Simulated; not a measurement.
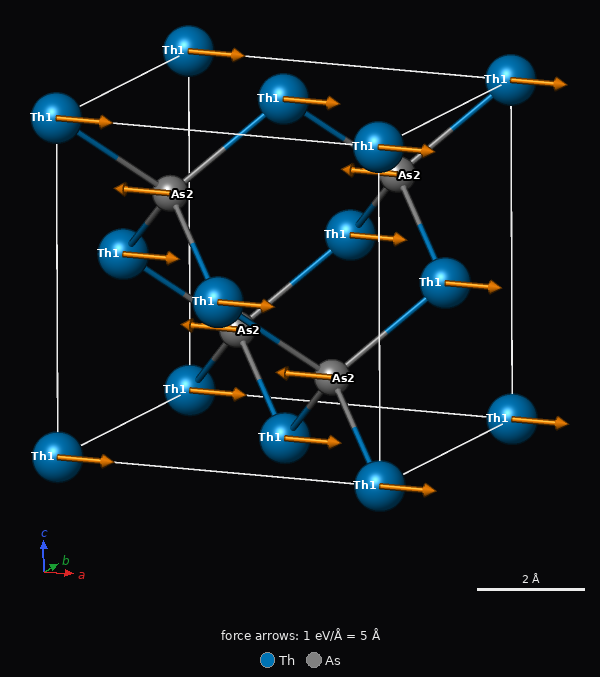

A changed version of solid ThAs (built on the zincblende type), with the computed forces as orange arrows. Besides, the cell is strained by +1.0 % along [0 1 −1], −1.0 % along [0 1 1], none along the third axis (volume 0.0 %). Style: ball-and-stick. Shown: the conventional cell (4 times the calculation's cell), slightly off an axis. Lengths and directions refer to the drawn axes.

Theory: DFT PBEsol, scalar-relativistic, plane waves, PAW. Set-up: plane-wave cutoff 420 eV; k-point mesh 8 × 8 × 8; occupations gaussian; smearing width 0.05 eV; no spin polarisation.

**Describe the distortion and the response.**

The atoms keep their fractional coordinates. No relaxation follows. Among the bonded contacts that change: As–Th 2.837 → 2.818 to 2.856 Å. The space group (tolerance 0.01 Å) goes from F-43m (No. 216) to Imm2 (No. 44). The energy rises by 2.1 meV per atom. Pressure: 0.0 GPa before, 0.0 GPa after. The principal stresses (compression positive) are 1.0 GPa along [0 1 1], −0.9 GPa along [0 1 −1], none along the third axis. The largest forces, 0.23 eV/Å, act on Th1 and As2; on Th1 it points along +a. It is metallic before and after.

Wall-clock times with 2 atoms in the input: PBEsol single point, 3.5 s; PBEsol elastic-constant run, 37 s. They ran on 4 threads of Arm Neoverse V1. The times give a sense of scale, and aren't a controlled comparison. The hosts were shared, and the program was a development build.
